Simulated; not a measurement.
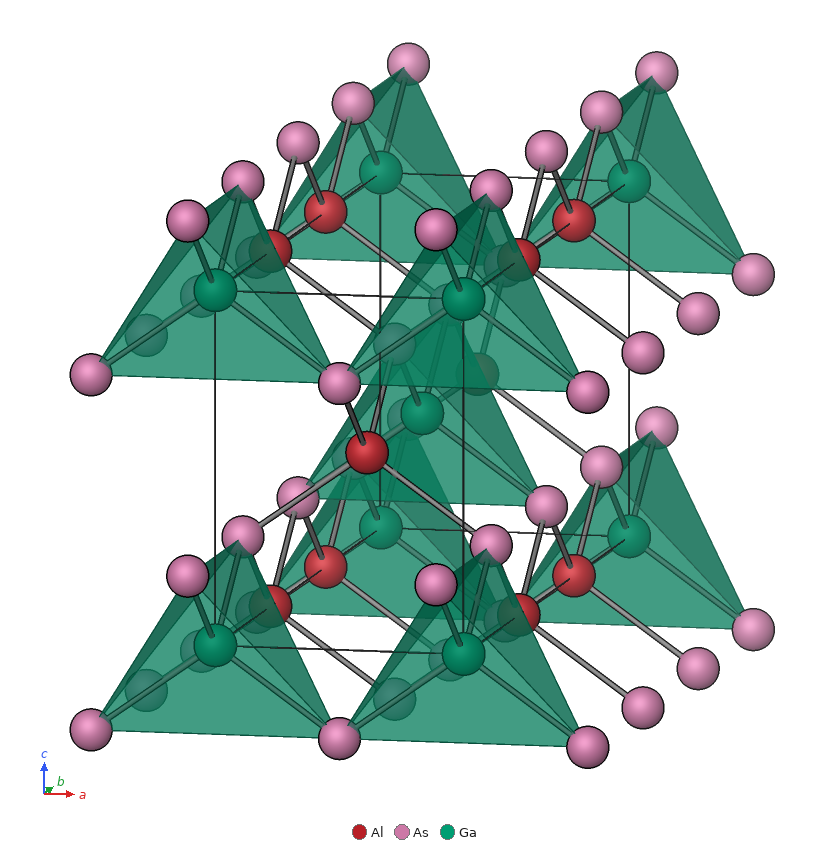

We look at a polyhedral model of the crystal slightly off an axis. The frame is the conventional unit cell; atoms at its boundary are shown with their periodic copies. A few atoms beyond the faces are included.

Al$_{2}$GaAs$_{3}$, space group Imm2 (No. 44), a = 4.014 Å, b = 12.040 Å, c = 5.673 Å, α = 90.00°, β = 90.00°, γ = 90.00°. Source of the structure: a structure type filled with these elements by a generator (whether the compound takes this form wasn't checked). Earlier steps of the study, as a rule a relaxation of our own, may have changed the cell and positions, so they can lie some per cent off the listed ones. It was the input of a calculation with the program.

This one geometry was computed with an electronic-structure code (DFT, plane waves, PAW) at five levels of theory: HSE06, r2SCAN, PBE0, PBE and PBE with spin-orbit coupling. It was relaxed beforehand with r2SCAN.

Q: Which level gives the highest pressure at this volume, and what does that say about its equilibrium volume?

A: Highest: PBE (2.2 GPa) and PBE with spin-orbit coupling (2.2 GPa), which points to the largest equilibrium volume. Lowest, with the smallest volume: HSE06 (0.4 GPa), r2SCAN (0.0 GPa) and PBE0 (0.2 GPa). Levels within 0.5 GPa of each other can't be told apart.

Q: How does the band gap change with the level of theory?

A: PBE with spin-orbit coupling: a gap of 1.34 eV, direct; PBE: a gap of 1.44 eV, direct; r2SCAN: a gap of 1.80 eV, indirect; HSE06: a gap of 2.08 eV, indirect; PBE0: a gap of 2.72 eV, indirect.

Q: Collect the results in a table.

A:
| level | cutoff (eV) | k-mesh of the run's cell | gap (eV) | pressure (GPa) |
| --- | --- | --- | --- | --- |
| HSE06 | 420 | 4×4×4 | 2.08 | 0.4 |
| r2SCAN | 500 | 8×8×8 | 1.80 | 0.0 |
| PBE0 | 420 | 4×4×4 | 2.72 | 0.2 |
| PBE | 420 | 8×8×8 | 1.44 | 2.2 |
| PBE with spin-orbit coupling | 420 | 8×8×8 | 1.34 | 2.2 |

Gaps are taken on the k-mesh, the band path or extra points of each run.

Run times: 5 timed runs behind this (inputs of 6 atoms) took 24 s to 3.2 min of wall time each (median 2.1 min), on 4 threads of Arm Neoverse V1. Of these: PBE band structure, 24 s; r2SCAN single point, 30 s; HSE06 single point, 3 min; PBE0 single point, 3.2 min. Launch command: `dft run input.yaml --threads 4 --pin off --max-ram 6451MiB --backend cpu --events-out ev --progress --plain --runs-dir out`. This isn't a like-for-like benchmark. The hosts were shared, and the program was a development build.
